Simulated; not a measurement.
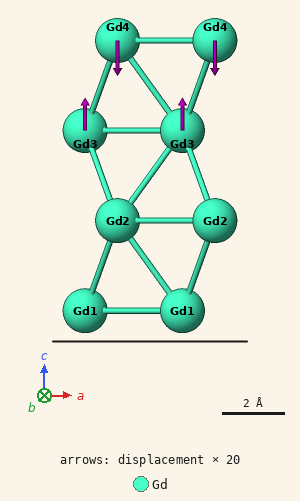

A constrained relaxation of a slab of composition Gd (cut from the P6_3/mmc phase). The starting structure is drawn; purple arrows show the displacements, magnified 20 times.

Style: ball-and-stick. Shown: the 2 × 2 repeat of the cell, outlined in the plane, without the vacuum, along the b axis.

The slab is the (0 0 1) face of Gd. 2 atoms are held fixed.

The calculation used DFT PBE+U, scalar-relativistic, plane waves, PAW.

Input file:
```yaml
crystal:
  lattice:
    - [3.6515676488, 0.0, 0.0]
    - [-1.8257838244, 3.1623503475, 0.0]
    - [0.0, 0.0, 25.7792696265]
  atoms:
    - { symbol: Gd, position: [0.3333333333, 0.6666666667, 0.3297222971], spin: 8.25 }
    - { symbol: Gd, position: [0.6666666667, 0.3333333333, 0.4432407657], spin: 8.25 }
    - { symbol: Gd, position: [0.3333333333, 0.6666666667, 0.5567592343], spin: 8.25 }
    - { symbol: Gd, position: [0.6666666667, 0.3333333333, 0.6702777029], spin: 8.25 }
basis:
  ecutwfc: 420
kpoints:
  mp_grid: { grid: [9, 9, 1] }
hamiltonian:
  xc: pbe
  hubbard: { sites: [{ species: Gd, l: f, u_eff: 6.0 }] }
scf:
  occupations: { method: gaussian, width: 0.1 }
  lower_state_search: "off"
output:
  forces: true
  eigenvalues: true
  populations: true
magnetization:
  spin_polarized: true
relax:
  adjacent_minimum: "off"
  f_tol: 0.03
  max_steps: 70
  constraints: [{ sites: [0, 1] }]
efield:
  axis: 3
  dipole_correction: true
  ramp_width: 0.04
```

Command:
```bash
dft run input.yaml --threads 4 --pin off --max-ram 10240MiB --backend cpu --events-out ev --progress --plain --runs-dir out
```

Question: What happened in the run?

Answer: Over 1 accepted move (2 points after the start) the energy falls by 14.1 meV per cell of the calculation. Largest force component left free by the constraints: 0.27 eV/Å at the start, 0.0074 eV/Å at the end. 1 step only repeated the SCF at the same geometry. Gd4 moves most: 0.058 Å along the normal (−c). The lattice vectors keep their values. Among the contacts that change: Gd3–Gd4 3.607 → 3.516 Å, Gd2–Gd3 3.607 → 3.651 Å.

The PBE+U relaxation behind this (4 atoms in its input) took 47 s of wall time on 4 threads of Arm Neoverse V2, with a peak memory of 0.96 GiB. The host was shared with other jobs. The program was a development build.
